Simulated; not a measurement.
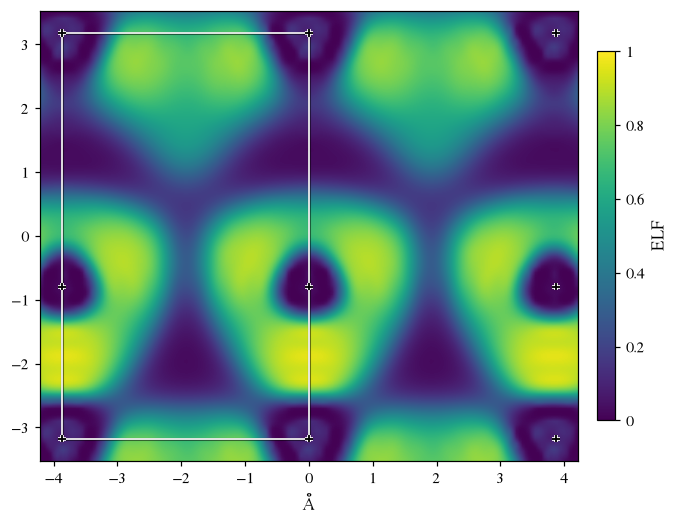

The electron localisation function on a plane through atoms (crosses mark nuclei in the plane).

Level of theory: DFT, r2SCAN, plane waves, PAW.

Candidates:
A. AlP, a = 3.87 Å, b = 3.87 Å, c = 6.35 Å, α = 90.00°, β = 90.00°, γ = 120.00°. Space group P6₃mc; started from the wurtzite prototype, which need not be the ambient phase.
B. PtS$_{2}$ (slab), a = 3.54 Å, b = 3.54 Å, c = 29.68 Å, α = 90.00°, β = 90.00°, γ = 120.00°. Started from the 1T monolayer prototype, which need not be the ambient phase.
C. ZrSe$_{2}$ (slab), a = 3.96 Å, b = 3.96 Å, c = 30.81 Å, α = 90.00°, β = 90.00°, γ = 120.00°. Started from the 1T monolayer prototype, which need not be the ambient phase; changed on purpose from its base cell (hydrostatic strain +4.0%).

Which system is this?

Answer. Candidate A: AlP on the (100) plane of the conventional cell, which holds Al and P. Al–P (2.38 Å): the ELF peaks at about 0.95 between the atoms (localised, covalent bonding).

Cost: 3 timed runs behind this (r2SCAN single point; inputs of 3 to 4 atoms) took 7.2 to 17 s of wall time each, on 2 threads of AMD EPYC 7R13 (Zen 3). The hosts were shared with other jobs. The program was a development build.
